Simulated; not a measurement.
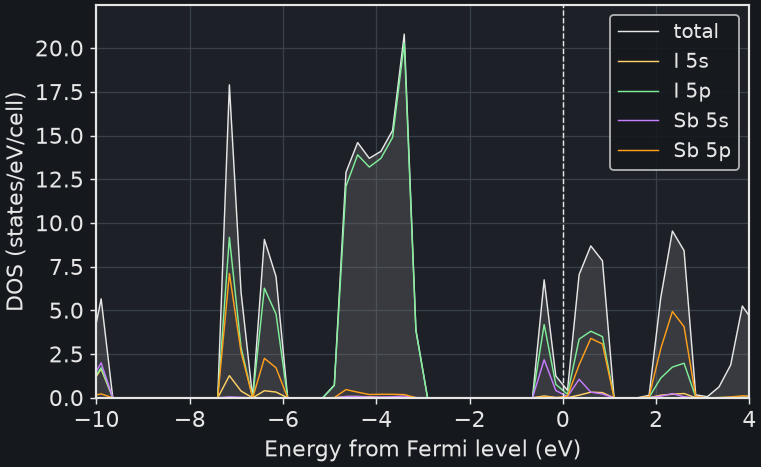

Density of states. Energies are counted from the Fermi level. The partial curves are projected on Löwdin-orthogonalised atomic shells; they sum to less than the total at higher energies, where shells without a projector contribute.

System: SbI₃, space group R-3 (No. 148), 8 atoms in the cell, a structure borrowed from another compound.

Space group R-3:H (No. 148). a = 7.320 Å, b = 7.320 Å, c = 22.760 Å, α = 90.00°, β = 90.00°, γ = 120.00°
| atom | site | symmetry | x | y | z |
| --- | --- | --- | --- | --- | --- |
| I | 18f | 1 | 0.3464 | 0.3393 | 0.2476 |
| Sb | 6c | 3. | 0.6667 | 0.3333 | 0.2808 |

Method: DFT with r2SCAN, PAW plane waves, no spin polarisation, 6×6×5 k mesh, 500 eV cutoff.

**Metal or insulator, going by the density of states?**

There is a gap; over the k points computed it is 0.42 eV.

**Which states form the band edges?**

By projected weight, the top eV of the valence band is I 5p (65 %) and Sb 5s (35 %); the bottom eV of the conduction band is I 5p (50 %) and Sb 5p (40 %).

The structure was built from a prototype or by substitution, so it need not be a known phase. The atoms aren't at rest in this cell (largest force 4.8 eV/Å), so the relaxed material can differ. The cell is at 14 GPa in this functional. Spin-orbit coupling is left out, which matters for I and Sb.

Cost: the run behind this (8 atoms in its input) took 4.7 min (wall time) on one thread (processor not recorded). The program was a development build.
